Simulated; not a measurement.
A series of calculations on ThSi

**1. Relaxation**

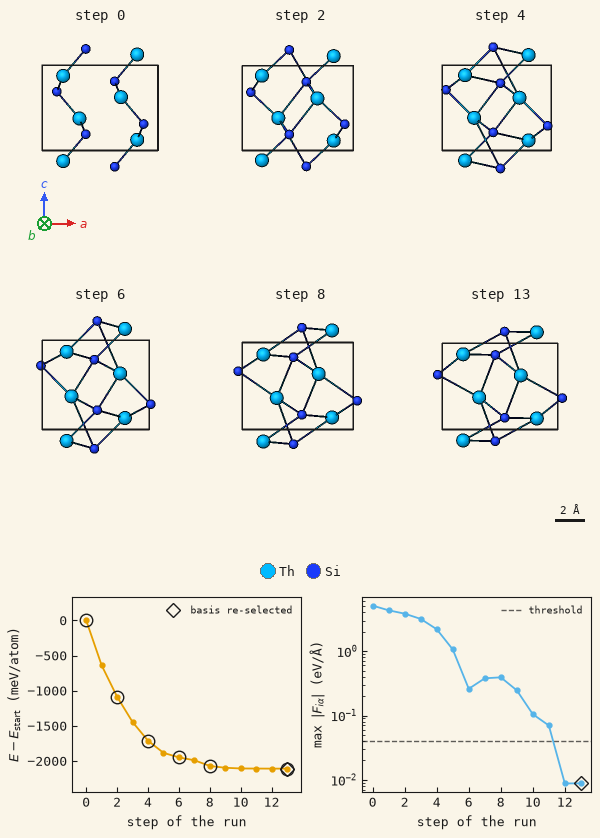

Frames of a relaxation of solid ThSi (built on the FeB type) (coarse preliminary run), marked on the history of the run. Style: ball-and-stick. Shown: the cell of the calculation, along the b axis.

Level of theory: DFT PBE, scalar-relativistic, plane waves, PAW.

Input
```yaml
crystal:
  lattice:
    - [8.0725891832, 0.0, 0.0]
    - [0.0, 4.3279067758, 0.0]
    - [0.0, 0.0, 5.9541772447]
  atoms:
    - { symbol: Th, position: [0.82, 0.25, 0.125] }
    - { symbol: Th, position: [0.32, 0.25, 0.375] }
    - { symbol: Th, position: [0.18, 0.75, 0.875] }
    - { symbol: Th, position: [0.68, 0.75, 0.625] }
    - { symbol: Si, position: [0.125, 0.25, 0.69] }
    - { symbol: Si, position: [0.625, 0.25, 0.81] }
    - { symbol: Si, position: [0.875, 0.75, 0.31] }
    - { symbol: Si, position: [0.375, 0.75, 0.19] }
basis:
  ecutwfc: 420
  ecutrho_ratio: 4
kpoints:
  mp_grid: { grid: [4, 4, 4] }
hamiltonian:
  xc: pbe
scf:
  occupations: { method: gaussian, width: 0.05 }
output:
  forces: true
  stress: true
  eigenvalues: true
relax:
  f_tol: 0.04
  max_steps: 40
  cell: { stress_tol: 0.4, fix: [volume] }
```

Launched with:
```bash
dft run input.yaml --threads 4 --pin off --max-ram 8192MiB --backend cpu --events-out ev --progress --plain --runs-dir out
```

### What happens along the run?

The energy falls by 2108 meV per atom in 12 accepted moves (13 points after the start). The largest force component goes from 5.1 to 0.0088 eV/Å. The pressure goes from 30.47 to −5.57 GPa. At 1 point the geometry stayed and the basis and grid were re-selected for the new cell (energy shift of less than 0.05 meV per atom at most each time). The largest moves relative to the cell, 1.37 Å, are those of Si5, Si6, Si7 and Si8. Si8 goes along [3 0 −1]. Largest moves by element: Si 1.37 Å, Th 0.02 Å. The drawn cell changes at constant volume: a 8.073 → 8.042 Å (−0.4 %), b 4.328 → 4.299 Å (−0.7 %), c 5.954 → 6.017 Å (+1.1 %). Near-neighbour distances that change, for instance: Th1–Si8 4.212 → 3.107 Å, Si5–Si7 3.725 → 2.779 Å, Th1–Si5 4.169 → 3.258 Å, Th1–Si6 2.449 → 3.302 Å. New near contacts form: Th1–Si5 (4.17 → 3.26 Å), Th1–Si8 (4.21 → 3.11 Å), Th2–Si6 (4.17 → 3.26 Å), Th2–Si7 (4.21 → 3.11 Å). Among the angles between lasting bonds that change: Si5–Th3–Si5 122.5° → 86.7°, Th3–Si5–Th3 122.5° → 86.7°, Th2–Si5–Th3 103.1° → 73.8°. The space group stays Pnma (No. 62). Cost: 78 s on 4 threads of Arm Neoverse V1, with other jobs on the host, peak memory 0.71 GiB. Energy changes below include the shifts from bases selected anew. From step 0 to 2: Si atoms move most (0.37 Å), energy −1086 meV per atom. From step 2 to 4: Si atoms move most (0.36 Å), energy −625 meV per atom. From step 4 to 6: Si atoms move most (0.35 Å), energy −237 meV per atom. From step 6 to 8: Si atoms move most (0.35 Å), energy −122 meV per atom. From step 8 to 13: Si atoms move most (0.20 Å), energy −37.6 meV per atom.

| step | E − E(0), meV/atom | largest force component, eV/Å | pressure, GPa | note |
| --- | --- | --- | --- | --- |
| 0 | 0.00 | 5.1133 | 30.47 |  |
| 1 | -639.37 | 4.3219 | 20.41 |  |
| 2 | -1086.17 | 3.8354 | 13.49 |  |
| 3 | -1445.23 | 3.1764 | 7.54 |  |
| 4 | -1710.98 | 2.1960 | 3.50 |  |
| 5 | -1883.15 | 1.0660 | 0.32 |  |
| 6 | -1948.15 | 0.2603 | -0.36 |  |
| 7 | -1988.42 | 0.3792 | -1.37 |  |
| 8 | -2070.03 | 0.3925 | -3.51 |  |
| 9 | -2095.51 | 0.2466 | -4.85 |  |
| 10 | -2105.38 | 0.1048 | -5.38 |  |
| 11 | -2106.66 | 0.0700 | -5.70 |  |
| 12 | -2107.62 | 0.0088 | -5.56 |  |
| 13 | -2107.62 | 0.0088 | -5.57 | same geometry, new basis |

**2. Relaxation**

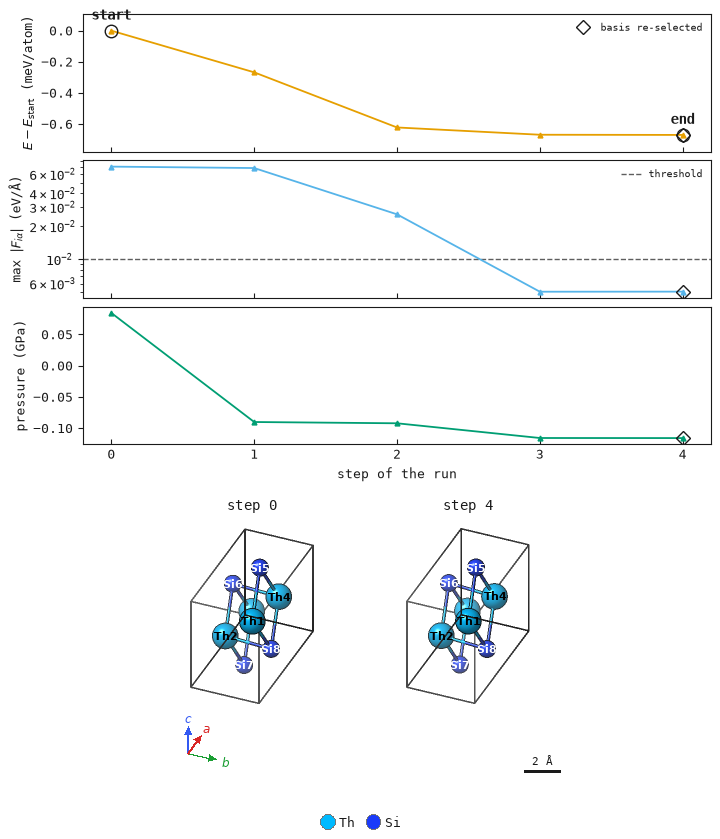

First and last geometry of a relaxation of a crystal of ThSi (built on the FeB type) (coarse preliminary run), with the history of the run. The picture is a ball-and-stick view of the cell of the calculation, seen from a free direction.

Case: volume 24.329 Å^3/atom.

Level of theory: DFT PBE, scalar-relativistic, plane waves, PAW. Settings: plane-wave cutoff 420 eV; k-point mesh 4 × 4 × 4; occupations gaussian; smearing width 0.05 eV; no spin polarisation; cell relaxed at fixed volume; force threshold 0.01 eV/Å; at most 40 steps.

Question: Read the history and describe the run.

Answer: It converged. The energy falls by 0.7 meV per atom in 3 accepted moves (4 points after the start). Largest force component: 0.07 eV/Å at the start, 0.0051 eV/Å at the end. The pressure goes from 0.08 to −0.12 GPa. At 1 point the geometry stayed and the basis and grid were re-selected for the new cell (energy shift of less than 0.05 meV per atom at most each time). The largest moves relative to the cell, 0.023 Å, are those of Si atoms. By element the largest moves are Si 0.023 Å, Th 0.012 Å. The drawn cell changes at constant volume: a 7.884 → 7.917 Å (+0.4 %), b 4.188 → 4.164 Å (−0.6 %), c 5.895 → 5.905 Å (+0.2 %). Among the contacts that change: Si–Th 3.099 → 3.117 Å, Si–Th 3.069 → 3.076 Å, Si–Th 3.191 → 3.185 Å, Si–Th 3.043 → 3.049 Å. The space group stays Pnma (No. 62). Cost: 24 s on 4 threads of Arm Neoverse V1, on a shared host, peak memory 0.68 GiB.

Limits of the set-up: the k-point mesh may be coarse for a cell with partly filled bands.

**3. A change**

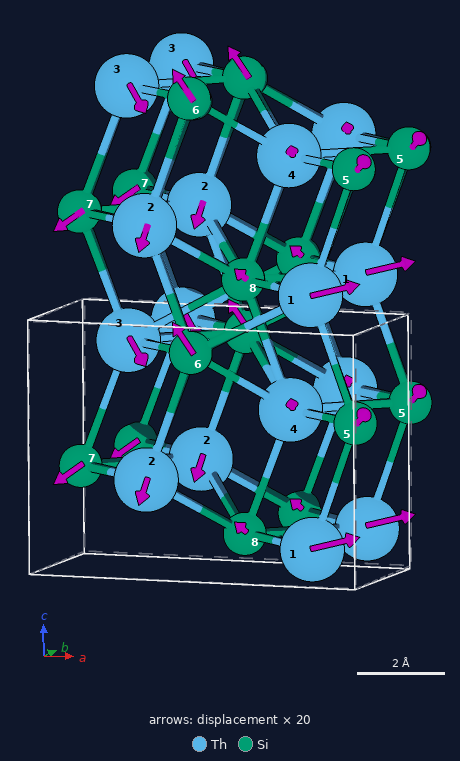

A crystal of ThSi (built on the FeB type), drawn pale, and a changed version of it, drawn solid. The purple arrows show how the atoms are displaced (without the part that the change of the cell carries along), magnified 20 times. Besides, the cell is strained by +2.1 % along [0 3 −2], +0.1 % along [2 −1 −1], −1.2 % along [1 3 2] (volume +1.0 %). Style: ball-and-stick. Shown: the cell of the calculation, repeated 1 × 2 × 2 with one cell outlined, slightly off an axis.

Computed with DFT PBE, scalar-relativistic, plane waves, PAW. Settings: plane-wave cutoff 420 eV; k-point mesh 4 × 8 × 6; occupations gaussian; smearing width 0.05 eV; no spin polarisation.

**How are the atoms displaced, and what does the calculation give?**

Atoms are displaced by up to 0.06 Å (root mean square over those that move 0.04 Å) relative to the cell: Si5 0.05 Å along [1 −3 1], Th1 0.06 Å roughly along [2 3 1]. No relaxation follows. Energy change: +11.1 meV per atom. Pressure: −0.1 GPa before, −0.9 GPa after. The principal stresses (compression positive) are 0.6 GPa along [1 2 1], −1.3 GPa along [2 −1 −3], −1.9 GPa along [1 −3 2]. The largest force is 0.66 eV/Å, on Th1, along [−2 −3 −1]. The forces mostly point back along the displacements (cosine −0.89). Some distances before and after: Si–Th 3.073 → 2.938 to 3.137 Å, Si–Th 3.054 → 2.993 to 3.129 Å, Si–Th 3.136 → 3.141 to 3.205 Å, Si–Th 3.209 → 3.212 to 3.259 Å. The space group (tolerance 0.01 Å) goes from Pnma (No. 62) to P1 (No. 1).

**4. Distortion**

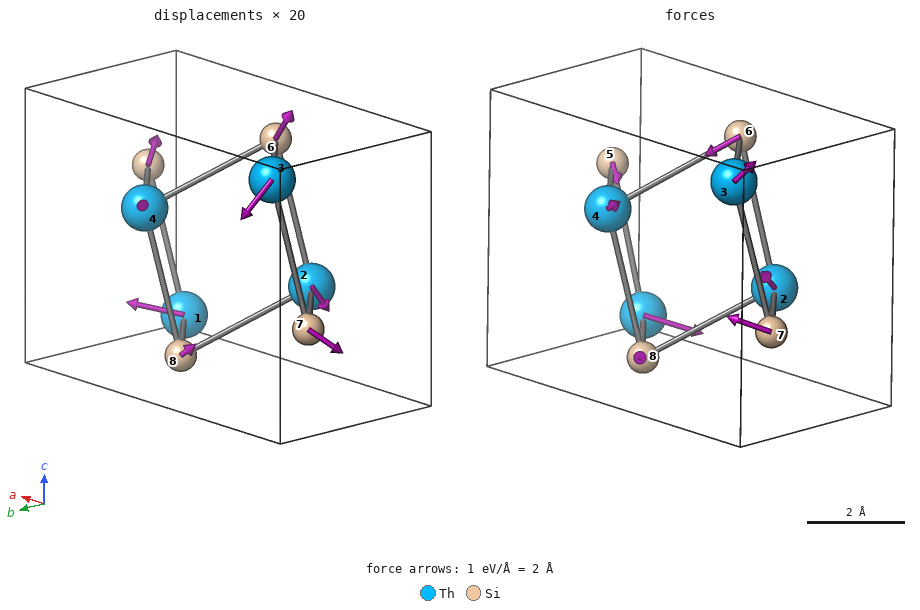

Left: a crystal of ThSi (built on the FeB type), with purple arrows for the displacements applied to it (without the part that the change of the cell carries along). Right: the displaced structure with the computed forces. Besides, the cell is strained by +2.1 % along [0 3 −2], +0.1 % along [2 −1 −1], −1.2 % along [1 3 2] (volume +1.0 %). A ball-and-stick model of the cell of the calculation, seen from a free direction.

Method: DFT PBE, scalar-relativistic, plane waves, PAW. Set-up: plane-wave cutoff 420 eV; k-point mesh 4 × 8 × 6; occupations gaussian; smearing width 0.05 eV; no spin polarisation.

**How do the forces relate to the distortion?**

Atoms are displaced by up to 0.06 Å (root mean square over those that move 0.04 Å) relative to the cell: Si5 0.05 Å along [1 −3 1], Th1 0.06 Å roughly along [2 3 1]. No relaxation follows. Some distances before and after: Si–Th 3.073 → 2.938 to 3.137 Å, Si–Th 3.054 → 2.993 to 3.129 Å, Si–Th 3.136 → 3.141 to 3.205 Å, Si–Th 3.209 → 3.212 to 3.259 Å. The space group (tolerance 0.01 Å) goes from Pnma (No. 62) to P1 (No. 1). Energy change: +11.1 meV per atom. Pressure: −0.1 GPa before, −0.9 GPa after. The principal stresses (compression positive) are 0.6 GPa along [1 2 1], −1.3 GPa along [2 −1 −3], −1.9 GPa along [1 −3 2]. The largest force is 0.66 eV/Å, on Th1, along [−2 −3 −1]. The forces mostly point back along the displacements (cosine −0.89).
